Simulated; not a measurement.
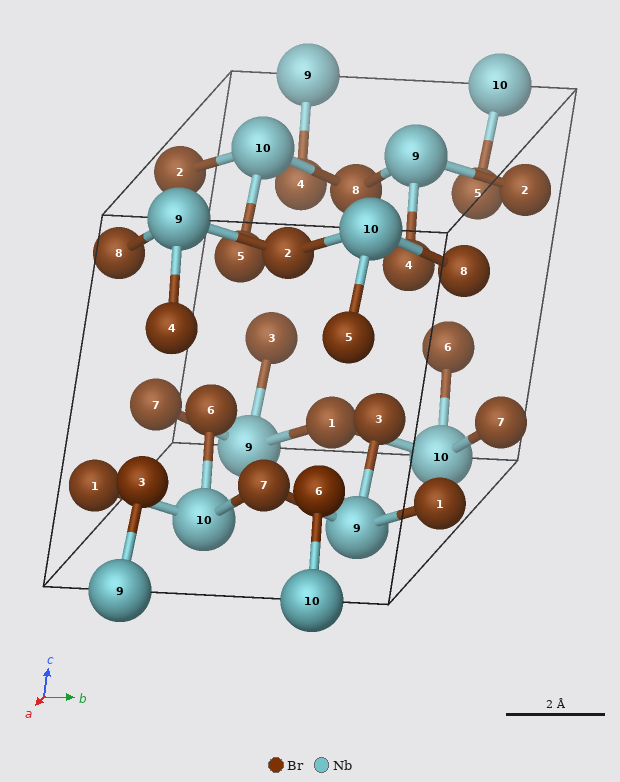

*The structure as given in the input (ball-and-stick view of the cell 2 times as large as that of the calculation, set on its symmetry axes, seen slightly off an axis; atoms are numbered from 1 in the order of the input).*

## Run report: NbBr4, molecular dynamics

System: NbBr4 (C2/m, 10 atoms in the cell).
Method: DFT, PBEsol, plane waves, PAW.

The structure is a generated one, with these elements put on the sites of a known structure type; it need not be a known phase.

**Input**
```yaml
crystal:
  lattice:
    - [0.0, 7.218558, 0.0]
    - [4.149068, -3.609279, 4.67997]
    - [4.462842, 3.609279, -4.67997]
  atoms:
    - { symbol: br, position: [0.66734, 0.19182, 0.85714] }
    - { symbol: Br, position: [0.33266, 0.80818, 0.14286] }
    - { symbol: Br, position: [0.26673, 0.7441, 0.69806] }
    - { symbol: Br, position: [0.22069, 0.2559, 0.30194] }
    - { symbol: Br, position: [0.73327, 0.2559, 0.30194] }
    - { symbol: Br, position: [0.77931, 0.7441, 0.69806] }
    - { symbol: Br, position: [0.2132, 0.24133, 0.81493] }
    - { symbol: Br, position: [0.7868, 0.75867, 0.18507] }
    - { symbol: Nb, position: [0.22198, 0.0, 0.0] }
    - { symbol: Nb, position: [0.77802, 0.0, 0.0] }
kpoints:
  mp_grid: { grid: [3, 3, 3] }
magnetization:
  spin_polarized: false
scf:
  occupations: { method: gaussian, width: 0.1 }
  max_iter: 75
hamiltonian:
  pseudopotentials: { kind: paw }
  xc: pbesol
basis:
  ecutwfc: 420
md:
  timestep: 1.0
  n_steps: 8
  ensemble: npt_langevin
  temperature: 600.0
  initial_velocities: maxwell_boltzmann
  seed: 802015
  pressure: 1.0
```

Run on 2 CPU threads, shared host.

Command:
```bash
dft run input.yaml --threads 2 --pin off --max-ram 2560MiB --backend cpu --events-out ev --progress --plain --runs-dir out
```

**The program's output**
```
Error: YAML parse error: error: line 7 column 17: `br` is not an element symbol (H … Og, case-exact)
 --> <input>:7:17
  |
5 |     - [4.462842, 3.609279, -4.67997]
6 |   atoms:
7 |     - { symbol: br, position: [0.66734, 0.19182, 0.85714] }
  |                 ^ `br` is not an element symbol (H … Og, case-exact)
8 |     - { symbol: Br, position: [0.33266, 0.80818, 0.14286] }
9 |     - { symbol: Br, position: [0.26673, 0.7441, 0.69806] }
  |
```

**What the run reported**

| quantity | value |
| --- | --- |
| outcome | refused by the program |
| space group of the start (tolerance 0.01 Å) | C2/m (12) |

**Diagnosis**

The input was spoiled on purpose: an unknown element (`crystal.atoms[0].symbol`). The program refused the input: “YAML parse error: error: line 7 column 17: `br` is not an element symbol (H … Og, case-exact) --> <input>:7:17 | 5 | - [4.462842, 3.609279, -4.67997] 6 | atoms: 7 | - { symbol: br, position: [0.66734, 0.19182, 0.85714] } | ^ `br` is not an element symbol (H … Og, case-exact) 8 | - { symbol: Br, position: [0.33266, …”

Cost: the run behind this (10 atoms in its input) lasted 0.02 s of wall time on 2 threads (processor not recorded). The program was a development build.
